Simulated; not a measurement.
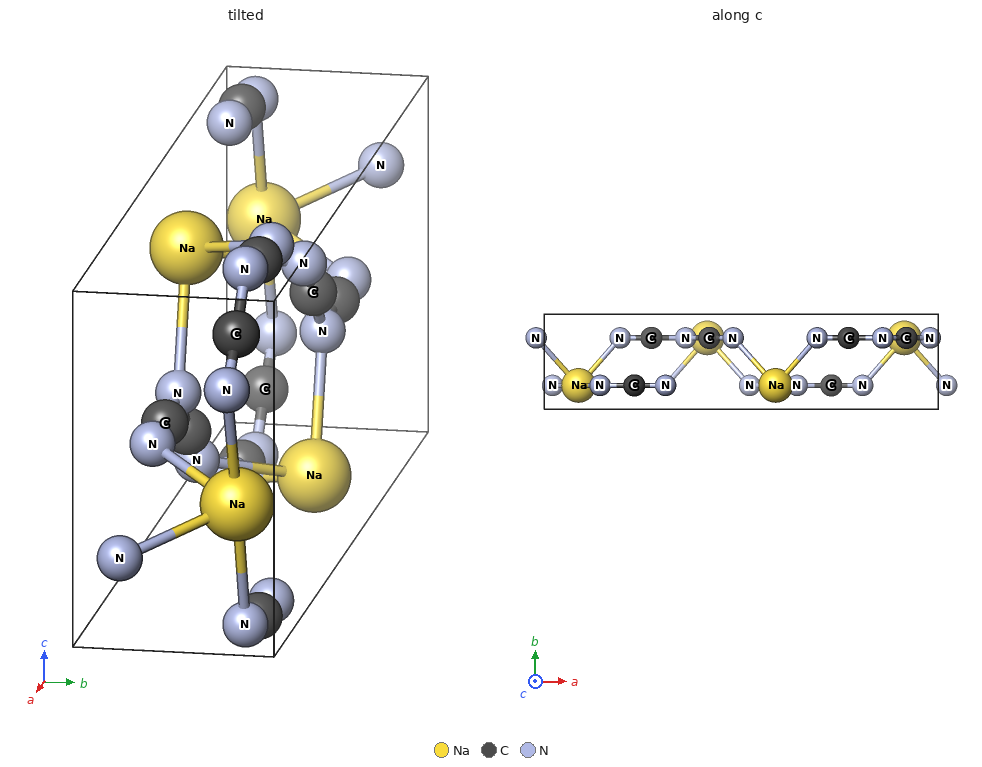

View slightly off an axis and along the c axis, drawn as a ball-and-stick model. The conventional unit cell is drawn as a box.

Cell dimensions are a = 14.80 Å, b = 3.57 Å, c = 6.44 Å, α = 90.00°, β = 90.00°, γ = 90.00°.

Counted as bonded: C–N up to 1.71 Å, N–Na up to 3.08 Å (cut-off distances).

The composition is NaC₂N₃.

Question: What are the neighbours of C?

Answer: Two N in a nearly linear arrangement at about 1.2 to 1.3 Å.

Question: Does the bonding give isolated units, chains, sheets or a framework?

Answer: With all bonds counted the structure is a three-dimensional framework. Leaving out the bonds to Na, what remains is separate C2N3 groups.

The initial geometry was a structure as deposited in the Crystallography Open Database. The cell was then strained or its atoms displaced on purpose. The atoms were relaxed in a fixed cell with DFT, PBE, plane-wave PAW, scalar-relativistic.

The run behind this (24 atoms in its input) took 31 s on 4 threads (processor not recorded). Launch command: `dft run input.yaml --threads 4 --pin off --max-ram 8192MiB --backend cpu --events-out ev --progress --plain --runs-dir out`. The program was a development build.
